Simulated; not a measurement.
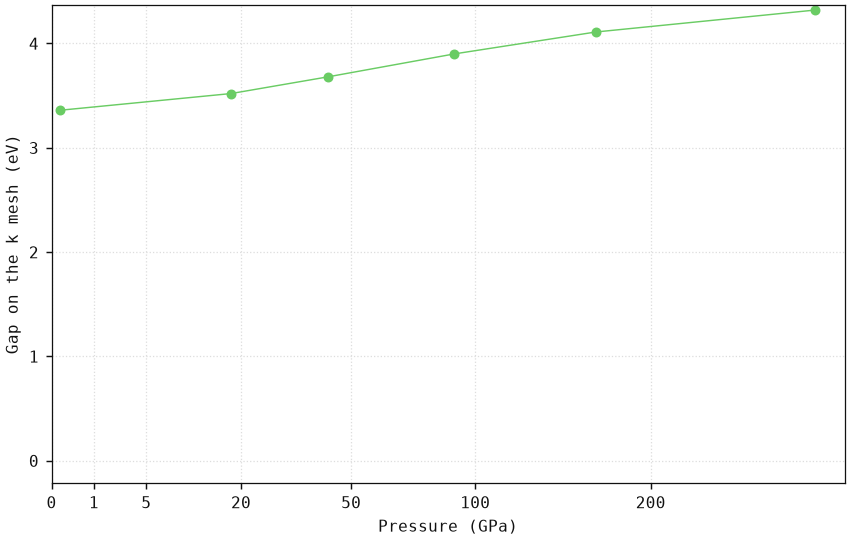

Smallest gap on the k mesh (the pressure axis goes as the square root).

System: fluorite-type ZrO2, space group Fm-3m, 3 atoms in the primitive cell; at the first point, cubic a = 5.064 Å, relaxed at zero pressure beforehand. The cell is squeezed uniformly and kept in this structure, whether or not it stays the stable one. Computed with an electronic-structure code: PBEsol, all-electron LAPW, no spin polarisation, no spin-orbit coupling, 11×11×11 k mesh, Fermi-Dirac smearing of 0.05 eV.

**How does the gap change along the series?**

The gap grows from 3.36 eV at 0 GPa to 4.32 eV at 324 GPa.

| pressure | gap (eV) | V/V0 |
| --- | --- | --- |
| 0 GPa | 3.36 | 1.00 |
| 18 GPa | 3.52 | 0.94 |
| 43 GPa | 3.68 | 0.88 |
| 90 GPa | 3.90 | 0.80 |
| 165 GPa | 4.11 | 0.72 |
| 324 GPa | 4.32 | 0.62 |

LDA, GGA and most meta-GGA functionals understate gaps. The usual form of ZrO2 is monoclinic (baddeleyite). A mesh with an odd division misses points of the zone boundary, where band edges can lie.

Cost: 6 timed runs behind this (inputs of 3 atoms) needed 34 to 52 s of wall time each (median 39 s), on one thread of AMD EPYC (Zen 3). Launch command: `dft run input.yaml --threads 1 --pin off --max-ram 3072MiB --backend cpu --events-out ev --progress --plain --runs-dir out`. The hosts were shared, and the program was a development build.
